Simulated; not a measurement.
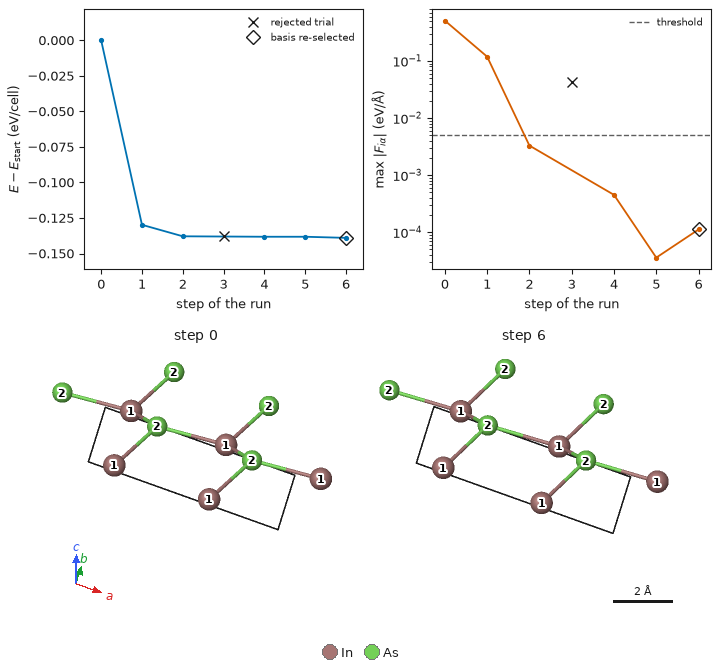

First and last geometry of a relaxation of a slab of composition InAs, with the history of the run. Style: ball-and-stick. Shown: the 2 × 1 repeat of the cell, outlined in the plane, without the vacuum, from a free direction.

The calculation used an electronic-structure code, DFT PBEsol, scalar-relativistic, plane waves, PAW. Settings: plane-wave cutoff 420 eV; k-point mesh 12 × 12 × 1; occupations gaussian; smearing width 0.02 eV; no spin polarisation; cell and atoms relaxed; force threshold 0.005 eV/Å; at most 80 steps.

What do the curves and the structures tell?

Answer. It converged. The largest moves relative to the cell and the layer's centre, 0.049 Å, are those of In1 and As2. In1 goes along the normal (−c). Largest moves by element: In 0.049 Å, As 0.049 Å. In the plane the drawn cell goes a 8.291 → 8.596 Å (+3.7 %), b 4.145 → 4.298 Å (+3.7 %). Among the contacts that change: In1–As2 2.453 → 2.562 Å. Over 4 accepted moves (6 points after the start) the energy falls by 0.139 eV per cell of the calculation. The largest force component goes from 0.51 to 0.00011 eV/Å. The line search rejected the trial step at point 3 of the run, counted from 0. At 1 point the geometry stayed and the basis and grid were re-selected for the new cell (energy shift of 0.8 meV per cell of the calculation at most each time). The program noted that it reset the height of the cell.

The PBEsol cell relaxation behind this (2 atoms in its input) needed 15 s of wall time on 4 threads of Intel Xeon 6975P-C (Granite Rapids), with a peak memory of 0.74 GiB. Launch command: `dft run input.yaml --threads 4 --pin off --max-ram 11264MiB --backend cpu --events-out ev --progress --plain --runs-dir out`. The host was shared, so the time is rough. The program was a development build.
